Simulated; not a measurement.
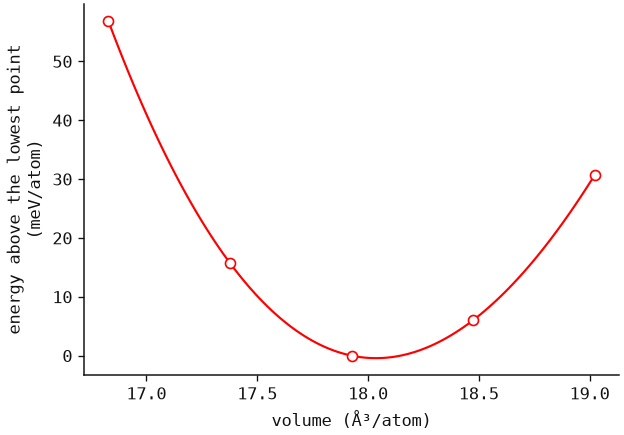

The picture above shows the energy above the lowest point against volume.

Calculation (development build): equation of state of a cubic crystal from periodic Kohn-Sham density functional theory without spin, third-order Birch-Murnaghan fit to the free energies; pressure corrected for the finite basis. Level: r2SCAN.

Q: For which of these solids was it computed?
A. Ta, Im-3m (No. 229)
B. Hf, Fm-3m (No. 225)
C. AsO₂, Fm-3m (No. 225)

A: A, Ta: energy above the lowest point from 0.0 meV/atom to 56.9 meV/atom, V0 18.04 Å³/atom, B0 202 GPa. The others give: AsO₂, energy above the lowest point from 0.0 meV/atom to 32.1 meV/atom, V0 10.11 Å³/atom, B0 187 GPa; Hf, energy above the lowest point from 0.0 meV/atom to 44.5 meV/atom, V0 22.46 Å³/atom, B0 103 GPa.

For AsO₂, limits of the calculation: cubic model structure, not the ambient form.

For Hf, limits of the calculation: cubic model structure, not the ambient form.

For Ta, limits of the calculation: modest k-mesh, values are not fully converged in k.
